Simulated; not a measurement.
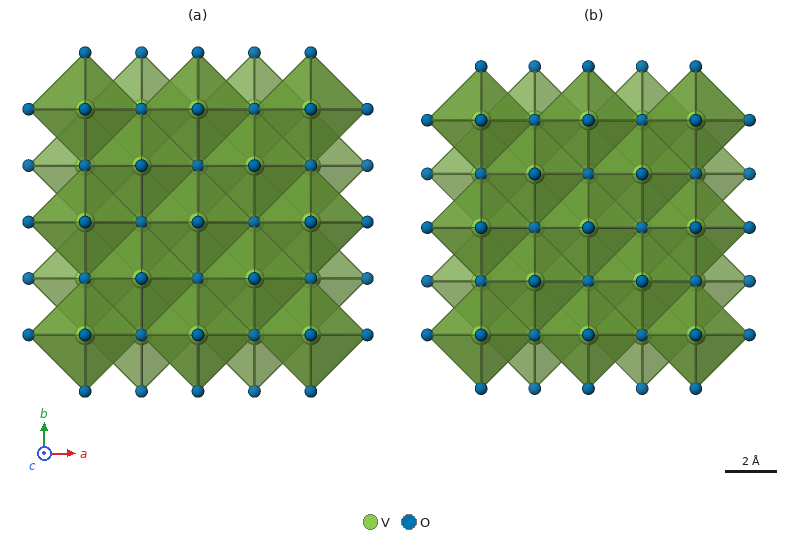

The structure of a crystal of VO (a generated structure, set up in Fm-3m) before (left) and after (right) a relaxation, at one scale.

A polyhedral model of the conventional cell (4 times the calculation's cell), repeated 2 × 2 × 1 with one cell outlined, seen along the c axis. Lengths and directions refer to the drawn axes.

Case: cell and atoms relaxed from a first guess.

The calculation used an electronic-structure code, DFT, PBE, PAW with the program's default frozen-core files, scalar-relativistic. (plane-wave cutoff 420 eV; k-point mesh 13 × 13 × 13; occupations fermi dirac; smearing width 0.03 eV; collinear spin; cell and atoms relaxed; force threshold 0.005 eV/Å; at most 80 steps)

### What changed between the two?

The atoms keep their places relative to the cell (all moves are under 0.005 Å). The drawn cell changes as follows: a = b = c 4.465 → 4.245 Å (−4.9 %); the volume changes by −14.0 %. Some distances before and after: V–V 3.157 → 3.002 Å, O–V 2.232 → 2.123 Å. The space group stays Fm-3m (No. 225). Over 6 accepted moves (8 points after the start) the energy falls by 0.156 eV per cell of the calculation. All forces vanish by symmetry, so only the cell relaxes. Pressure: −13.79 GPa at the start and −0.03 GPa at the end. The SCF was repeated twice at an unchanged geometry on a basis and grid sized afresh for the cell, which shifted the energy by 6.3 meV per cell of the calculation at most.

The run behind this (2 atoms in its input) took 34 s of wall time on one thread (processor not recorded). The program was a development build.
